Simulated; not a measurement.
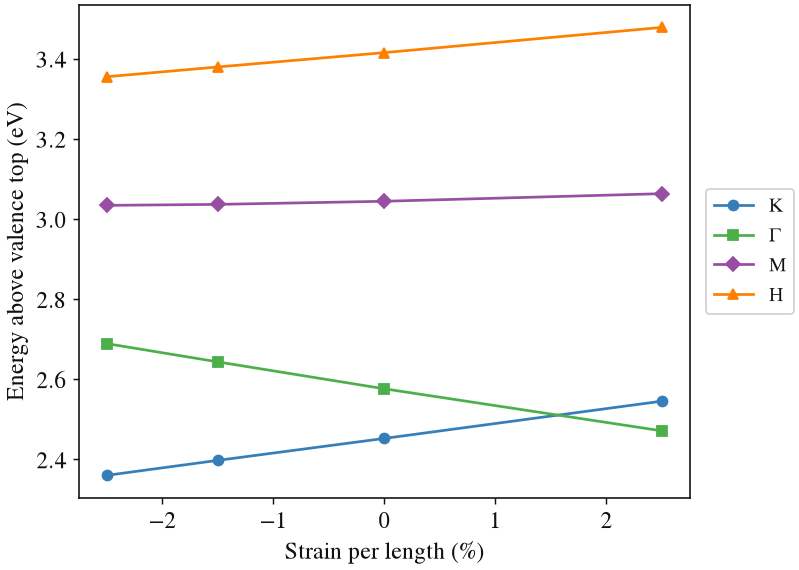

Lowest conduction level at each named k point, counted from the valence-band top at Γ. The names follow the standardised cell of this lattice; in reduced coordinates of the cell that was run, K is (0.333, 0.333, 0), M is (0.5, 0, 0) and H is (0.333, 0.333, 0.5).

System: CaSe (wurtzite type before relaxing), space group P6_3/mmc (No. 194), 4 atoms in the cell, relaxed with r2SCAN; unstrained, a = 5.006 Å, c = 5.876 Å (hexagonal axes). The cell is strained biaxially in the xy plane; the length along z and the atoms are relaxed again with r2SCAN. Points keep the names and reduced coordinates of the unstrained primitive cell. Level of theory: PBE, built-in PAW set, no spin polarisation, no spin-orbit coupling, 6×6×4 k mesh, 420 eV cutoff, Fermi-Dirac smearing of 0.02 eV.

> How does each level move from −2.5 % to +2.5 %?

K rises by 0.19 eV, Γ falls by 0.22 eV, M rises by 0.03 eV and H rises by 0.12 eV.

> How fast do the levels move with strain?

Straight lines through the points have slopes of +37 at K, −44 at Γ, +6 at M and +25 at H (meV for each 1 % of strain).

> Does the lowest of these conduction levels change place?

Going by straight lines between the points, the lowest is the one at K up to about +1.6 % and the one at Γ beyond. With the valence top at Γ, the lowest of these transitions turns from indirect to direct near +1.6 %.

The values:
```csv
strain,K (eV),Γ (eV),M (eV),H (eV)
−2.5 %,2.36,2.69,3.03,3.36
−1.5 %,2.40,2.64,3.04,3.38
0 %,2.45,2.58,3.04,3.42
+2.5 %,2.55,2.47,3.06,3.48
```

Spin-orbit coupling is left out, which matters for Se. LDA, GGA and most meta-GGA functionals understate gaps. The usual form of CaSe is rocksalt.

Run times: 4 timed runs behind this (PBE single point; inputs of 4 atoms) took 3.6 to 12 s of wall time each, on 2 threads (processor not recorded). Launch command of the longest: `dft run input.yaml --threads 2 --pin off --max-ram 2211MiB --backend cpu --events-out ev --progress --plain --runs-dir out`. The program was a development build.
